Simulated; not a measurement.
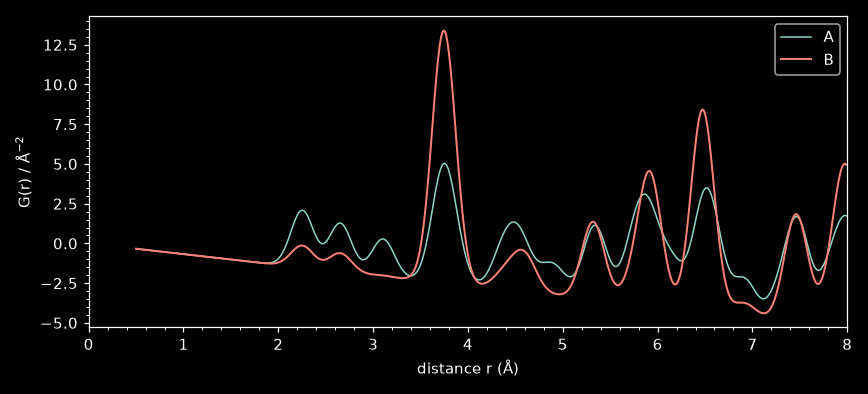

Two calculated pair distribution functions of the same structure of Th2N3, one with X-ray weights (atomic numbers) and one with neutron weights (tabulated coherent scattering lengths, natural isotope mix where the element has one), both with peak width σ = 0.12 Å. It is based on the end point of a relaxation at fixed volume with DFT PBEsol, scalar-relativistic, plane waves, PAW; the starting structure was generated, so it need not be a known form of this composition.

Question: Which curve is the neutron PDF?

Answer: Curve A is the neutron PDF and B the X-ray PDF. The weight that changes most is that of Th–Th (first at 3.73 Å): 0.80 for X-rays, 0.18 for neutrons.

Question: Give the weight with which each partial g(r) enters the total (Faber–Ziman weights, summing to 1).

Answer:
```tsv
pair	X-ray	neutron
Th–Th	0.80	0.18
Th–N	0.19	0.49
N–N	0.01	0.33
```

Scattering lengths used: Th 10.31 fm, N 9.36 fm.

Cost: the PBEsol fixed-volume relaxation behind this (5 atoms in its input) took 35 s on 4 threads (processor not recorded). The program was a development build.
